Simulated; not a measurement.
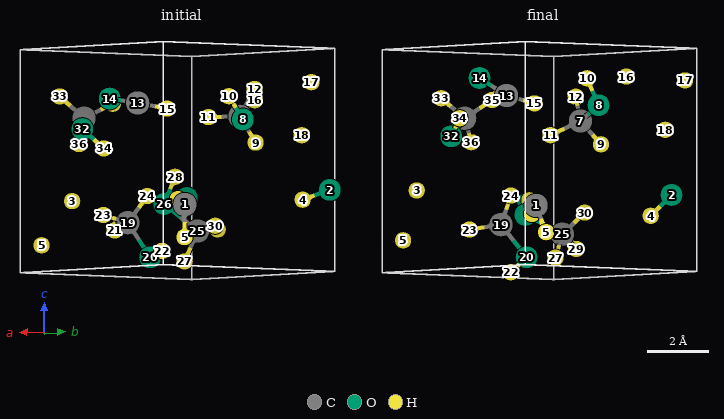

The structure of an amorphous cell of composition H4CO before (left) and after (right) a relaxation, at one scale.

The picture is a ball-and-stick view of the cell of the calculation, seen from a free direction.

The cell holds 6 CH3OH. The run prepares the start of a later molecular dynamics calculation, from a guessed geometry.

The calculation used DFT PBE-D3(BJ), scalar-relativistic, plane waves, PAW. Settings: plane-wave cutoff 420 eV; k-point mesh 1 × 1 × 1; occupations fermi dirac; smearing width 0.05 eV; no spin polarisation; atoms relaxed in a fixed cell; force threshold 0.3 eV/Å; at most 15 steps.

### Summarise the run.

The relaxation stopped without meeting its thresholds, so the last structure isn't shown to be converged. It used up its limit of 15 steps. After 14 accepted moves (15 points after the start) the energy has fallen by 2.015 eV per cell of the calculation. The largest force component goes from 0.73 to 0.45 eV/Å. 1 step only repeated the SCF at the same geometry. The forces were under the threshold at step 10 (counted from 0), but the run went on from there. The largest move is that of an H atom, 1.51 Å roughly along [1 −2 0]. By element the largest moves are H 1.51 Å, C 0.84 Å, O 0.79 Å. The cell stays as it was. Among the contacts that change: C–O 1.423 → 1.450 Å, C–H 1.097 → 1.116 Å, C–H 1.090 → 1.104 Å, C–O 1.423 → 1.429 Å. Bond angles that change, for instance: O–C–H 106.3° → 111.4°, O–C–H 106.3° → 109.9°, O–C–H 112.3° → 109.0°.

Limits of the set-up: the program's low-accuracy preset was used; the periodic images lie only 7.4 Å apart, so the values are limited by the cell's size.

Timing: a run of the PBE-D3(BJ) relaxation behind this (36 atoms in its input) lasted 41 s of wall time on one thread of Arm Neoverse V2. Command: `dft run input.yaml --threads 1 --pin off --max-ram 3072MiB --backend cpu --events-out ev --progress --plain --runs-dir out`. The host was shared, and the program was a development build.
